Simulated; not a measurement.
A series of calculations on PdS$_{2}$

Part 1: Relaxation

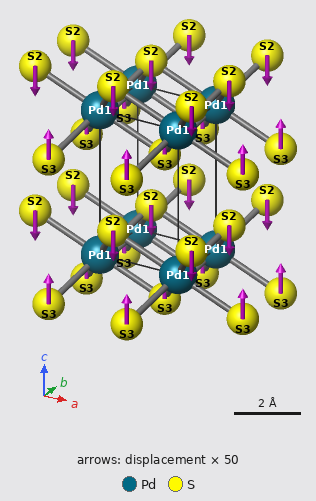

This is a relaxation of solid PdS₂ (built on the CdI2 type). The starting structure is drawn; purple arrows show the displacements (the part carried along by the change of the cell is left out), magnified 50 times.

A ball-and-stick model of the cell of the calculation, seen slightly off an axis.

Case: volume × 1.020.

The calculation used an electronic-structure code, DFT PBEsol, scalar-relativistic, plane waves, PAW. Settings: plane-wave cutoff 420 eV; k-point mesh 10 × 10 × 8; occupations gaussian; smearing width 0.05 eV; no spin polarisation; cell relaxed at fixed volume; force threshold 0.01 eV/Å; at most 40 steps.

### Which element moves most?

Sulfur: up to 0.019 Å, against 0.000 Å for palladium.

### What happened in the run?

The energy falls by 1.6 meV per atom in 2 accepted moves (3 points after the start). Largest force component: 0.18 eV/Å at the start, 0.0025 eV/Å at the end. The pressure goes from −2.58 to −1.06 GPa. At 1 point the geometry stayed and the basis and grid were re-selected for the new cell (energy shift of less than 0.05 meV per atom at most each time). The largest moves relative to the cell, 0.019 Å, are those of S2 and S3. S2 goes along −c. Pd stays in place. The drawn cell changes at constant volume: a = b 3.592 → 3.574 Å (−0.5 %), c 4.504 → 4.547 Å (+1.0 %). Among the contacts that change: Pd1–S2 2.403 → 2.391 Å. The space group stays P-3m1 (No. 164). The run took roughly 24 core-seconds on a shared host.

Part 2: Relaxation

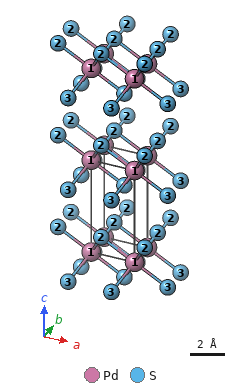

This is the input geometry for a relaxation of solid PdS2 (built on the CdI2 type). The picture is a ball-and-stick view of the cell of the calculation, repeated 1 × 1 × 2 with one cell outlined, seen slightly off an axis.

Method: DFT PBEsol, scalar-relativistic, plane waves, PAW.

Input file:
```yaml
crystal:
  lattice:
    - [3.4909320787, 0.0, 0.0]
    - [-1.7454660394, 3.0232358631, 0.0]
    - [0.0, 0.0, 5.631597976]
  atoms:
    - { symbol: Pd, position: [0.0, 0.0, 0.0] }
    - { symbol: S, position: [0.3333333333, 0.6666666667, 0.252] }
    - { symbol: S, position: [0.6666666667, 0.3333333333, 0.748] }
basis:
  ecutwfc: 420
  ecutrho_ratio: 4
kpoints:
  mp_grid: { grid: [10, 10, 6] }
hamiltonian:
  xc: pbesol
scf:
  occupations: { method: gaussian, width: 0.05 }
output:
  forces: true
  stress: true
  eigenvalues: true
relax:
  f_tol: 0.01
  max_steps: 60
  cell: { stress_tol: 0.04 }
```

Launched with:
```bash
dft run input.yaml --threads 4 --pin off --max-ram 4096MiB --backend cpu --events-out ev --progress --plain --runs-dir out
```

Predict the outcome.

The largest moves relative to the cell, 0.079 Å, are those of S2 and S3. S3 goes along −c. Pd stays in place. Cell: a = b 3.491 → 3.568 Å (+2.2 %), c 5.632 → 4.471 Å (−20.6 %). Volume −17.0 %. Near-neighbour distances that change, for instance: S2–S3 3.444 → 2.913 Å, Pd1–S2 2.465 → 2.387 Å. Bond angles that change, for instance: S2–Pd1–S3 89.8° → 83.3°, Pd1–S2–Pd1 90.2° → 96.7°, S2–Pd1–S2 90.2° → 96.7°. The space group stays P-3m1 (No. 164). After 7 accepted moves (9 points after the start) the energy has fallen by 138 meV per atom. Largest force component: 1.6 eV/Å at the start, 0.003 eV/Å at the end. The pressure goes from −9.44 to 0.02 GPa. The line search rejected the trial step at point 6 of the run, counted from 0. At 1 point the geometry stayed and the basis and grid were re-selected for the new cell (energy shift of 0.3 meV per atom at most each time). The run took roughly 50 core-seconds on a shared host.

History of the run:

```tsv
step	E − E(0), meV/atom	largest force component, eV/Å	pressure, GPa	volume, Å³/atom	note
0	0.00	1.5635	-9.44	19.812	
1	-102.40	0.0939	-1.04	19.650	
2	-108.67	0.0576	0.20	18.693	
3	-117.91	0.1187	1.10	17.625	
4	-129.92	0.1480	1.88	16.747	
5	-137.43	0.0078	0.70	16.206	
6	-136.42	0.0757	-1.69	16.792	rejected
7	-137.98	0.0084	0.02	16.424	
8	-137.99	0.0029	0.01	16.434	
9	-137.65	0.0030	0.02	16.434	same geometry, new basis
```

The structure at the end:

```
Pd S
1.0
     3.56820    0.00000    0.00000
    -1.78410    3.09016    0.00000
     0.00000    0.00000    4.47143
Pd S
1 2
Direct
  0.00000 0.00000 0.00000
  0.33333 0.66667 0.26972
  0.66667 0.33333 0.73028
```

The end point in the same view:

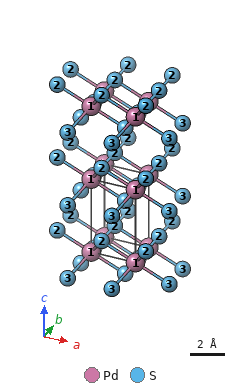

Part 3: A change

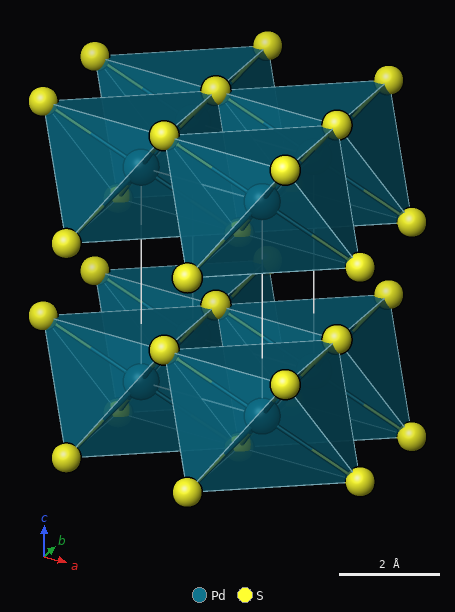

This is solid PdS2 (built on the CdI2 type). The picture is a polyhedral view of the cell of the calculation, seen slightly off an axis.

Computed with an electronic-structure code, DFT PBEsol, scalar-relativistic, plane waves, PAW. Settings: plane-wave cutoff 420 eV; k-point mesh 10 × 10 × 8; occupations gaussian; smearing width 0.05 eV; no spin polarisation.

Change: The volume is changed by −2.0 %. The cell's shape and the atoms are relaxed at that volume.

The input:
```yaml
crystal:
  lattice:
    - [3.5440609812, 0.0, 0.0]
    - [-1.7720304906, 3.0692468423, 0.0]
    - [0.0, 0.0, 4.4439430253]
  atoms:
    - { symbol: Pd, position: [0.0, 0.0, 0.0] }
    - { symbol: S, position: [0.3333333333, 0.6666666667, 0.2696072947] }
    - { symbol: S, position: [0.6666666667, 0.3333333333, 0.7303927053] }
basis:
  ecutwfc: 420
  ecutrho_ratio: 4
kpoints:
  mp_grid: { grid: [10, 10, 8] }
hamiltonian:
  xc: pbesol
scf:
  occupations: { method: gaussian, width: 0.05 }
output:
  forces: true
  stress: true
  eigenvalues: true
relax:
  f_tol: 0.01
  max_steps: 40
  cell: { stress_tol: 0.1, fix: [volume] }
```

Command:
```bash
dft run input.yaml --threads 4 --pin off --max-ram 4096MiB --backend cpu --events-out ev --progress --plain --runs-dir out
```

**Predict the response.**

Cell: a = b 3.568 → 3.558 Å (−0.3 %), c 4.474 → 4.409 Å (−1.5 %). Volume −2.0 %. The largest moves relative to the cell, 0.017 Å, are those of S2 and S3. S2 goes along +c. Pd stays in place. Some distances before and after: Pd–S 2.387 → 2.382 Å. The space group stays P-3m1 (No. 164). The energy rises by 1.4 meV per atom. The pressure goes from 0.0 to 1.4 GPa.

The changed structure in the same view:

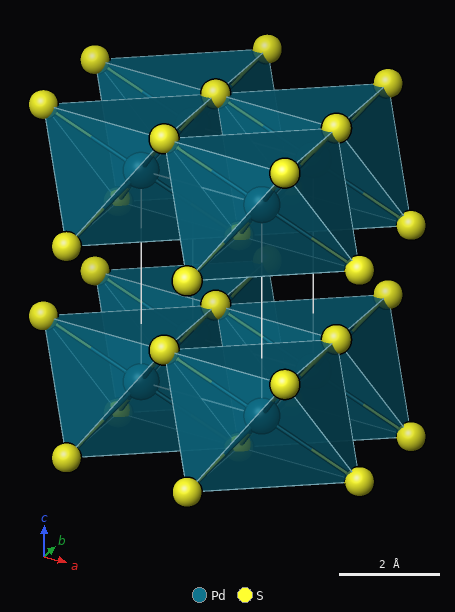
